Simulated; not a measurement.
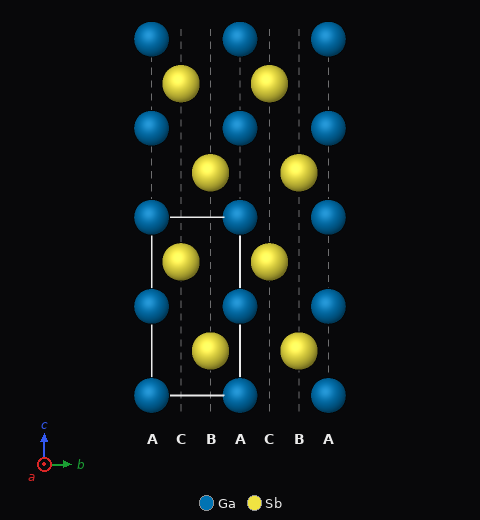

Projection along an edge of the hexagonal mesh, stacking direction c upwards. The dashed lines mark the three columns A (0, 0), B (1/3, 2/3) and C (2/3, 1/3). The sequence starts with the first layer at or above the cell's origin.

System GaSb; source of the atomic positions: the input geometry of an electronic-structure calculation (not necessarily at equilibrium); the starting structure was generated, so it need not be a known form of this composition.

Q: Read off the stacking sequence over one period.

A: Ga(A) – Sb(B) – Ga(A) – Sb(C) (four layers in 6.95 Å).

Q: How are the Sb layers alone stacked?

A: Sb layers alone: BC, the hexagonal close-packed type.

Q: Which positions between or in the Sb layers do the other atoms fill?

A: Ga: two octahedral sites (per hexagonal cell).

Heights of the layers:

```json
{"layer": "1", "atoms (column)": "Ga(A)", "height (Å)": "0.00", "to next (Å)": "1.74"}
{"layer": "2", "atoms (column)": "Sb(B)", "height (Å)": "1.74", "to next (Å)": "1.74"}
{"layer": "3", "atoms (column)": "Ga(A)", "height (Å)": "3.47", "to next (Å)": "1.74"}
{"layer": "4", "atoms (column)": "Sb(C)", "height (Å)": "5.21", "to next (Å)": "1.74"}
```

Run time: the r2SCAN single point behind this (4 atoms in its input) took 7.1 s of wall time on 4 threads of Arm Neoverse N1. Command: `dft run input.yaml --threads 4 --pin off --max-ram 3686MiB --backend cpu --events-out ev --progress --plain --runs-dir out`. The host was shared with other jobs. The program was a development build.
